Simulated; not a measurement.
System: wurtzite AlAs, space group P6_3mc, 4 atoms in the cell, relaxed with r2SCAN; a = 4.007 Å, c = 6.584 Å (hexagonal axes). Starting point: PBE, built-in PAW set, no spin polarisation, no spin-orbit coupling, 6×6×2 k mesh, 420 eV cutoff, fixed occupations. Many-body step: G0W0 with empty bands 148, screening cutoff 80 eV and frequency treatment contour deformation.

In PBE the smallest gap over these k points is 1.76 eV, with direct gaps of 1.78 eV at Γ, 2.66 eV at M and 3.08 eV at A.

> What does G0W0 give?

Over the k points that were corrected, the smallest gap goes from 1.76 eV in PBE (Γ to M) to 2.31 eV in G0W0 (Γ to M), a change of +0.55 eV (+32 %). Counted from the valence top, the lowest empty level moves by +0.75 eV at Γ, +0.55 eV at M and +0.81 eV at A; over the 11 points that were corrected the shifts run from +0.46 to +0.81 eV: a spread of 0.35 eV on a mean of 0.65 eV, so one scissor shift doesn't describe this level. Only two empty levels a point were corrected, so a higher one could drop under them. The top filled level also moves against the valence top, by −0.17 eV at K. The quasiparticle weight (renormalisation factor) lies between 0.74 and 0.79 for the top filled and first empty levels.

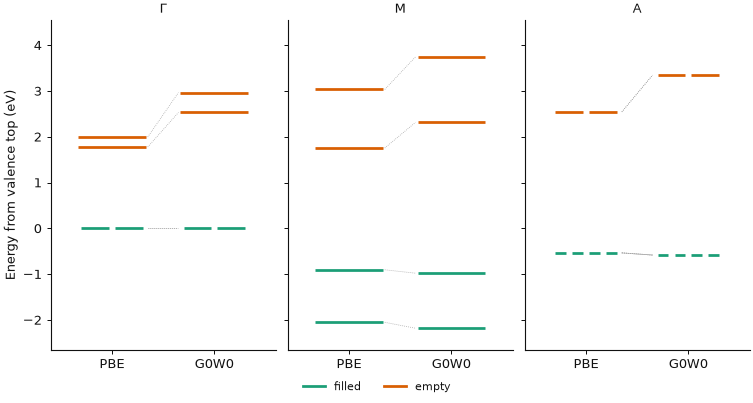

Levels at Γ, M and A in PBE and in G0W0, each set counted from its own valence top. Degenerate partners of corrected states are drawn at the same energy.

| k point | PBE direct gap (eV) | G0W0 direct gap (eV) |
| --- | --- | --- |
| Γ | 1.78 | 2.53 |
| M | 2.66 | 3.29 |
| A | 3.08 | 3.93 |

The k mesh is coarse (spacing up to 0.48 Å⁻¹), so the values aren't converged. Spin-orbit coupling is left out, which matters for As. The usual form of AlAs is zincblende. Bands, cutoffs and mesh are finite, so these values aren't at the basis limit.

Time and hardware: the run behind this (4 atoms in its input) took 49 s of wall time on 2 threads of Arm Neoverse V2, with a peak memory of 0.48 GiB. Command: `dft run input.yaml --threads 2 --pin off --max-ram 3686MiB --backend cpu --events-out ev --progress --plain --runs-dir out`. The host was shared with other jobs. The program was a development build.
